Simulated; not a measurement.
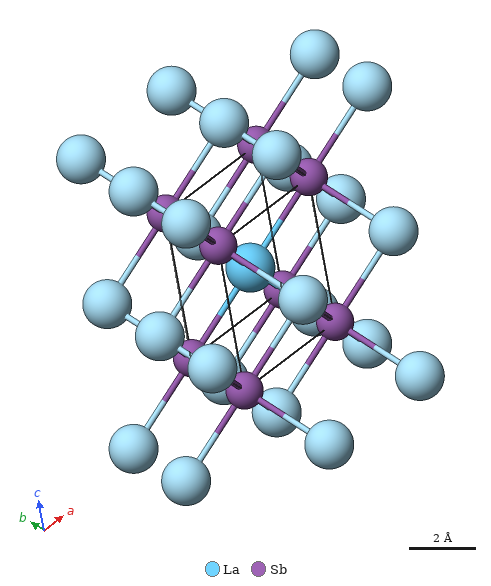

This ball-and-stick model is shown slightly off an axis. The edges of the simulation cell are marked. Outside the box, the atoms bonded to those within are drawn, in fainter colours.

Input used:
```yaml
crystal:
  lattice:
    - [0.0, 3.2745146265, 3.2745146265]
    - [3.2745146265, 0.0, 3.2745146265]
    - [3.2745146265, 3.2745146265, 0.0]
  atoms:
    - { symbol: La, position: [0.5, 0.5, 0.5] }
    - { symbol: Sb, position: [0.0, 0.0, 0.0] }
basis:
  ecutwfc: 500
  ecutrho_ratio: 4
kpoints:
  mp_grid: { grid: [10, 10, 10] }
hamiltonian:
  xc: r2scan
scf:
  occupations: { method: gaussian, width: 0.05 }
output:
  forces: true
  stress: true
  eigenvalues: true
  populations: true
  hubbard: { sites: [{ species: La, l: f }] }
  write_density: true
  write_potential: true
  elf: true
  volumetric_format: npy
```
Run as:
```sh
dft run input.yaml --threads 2 --pin off --max-ram 3072MiB --backend cpu --events-out ev --progress --plain --runs-dir out
```

Run with an electronic-structure code, DFT r2SCAN, scalar-relativistic, plane waves, PAW and these settings: a 500 eV plane-wave basis, the zone sampled with 10×10×10 points, Gaussian smearing of 0.05 eV, no spin polarisation.

What is the band gap, if any?

Answer. A metal: bands cross the Fermi level.

What is the computed pressure?

Answer. The computed pressure is 0.4 GPa (compressed: it would expand).

The cell started as a structure type known for this compound. Earlier steps of the study may have refined or changed the cell and positions. The program was used for an electronic-structure calculation on it.

Run time: the r2SCAN single point behind this (2 atoms in its input) needed 11 s on 2 threads of Arm Neoverse N1, with a peak memory of 0.59 GiB. The host was shared, and the program was a development build.
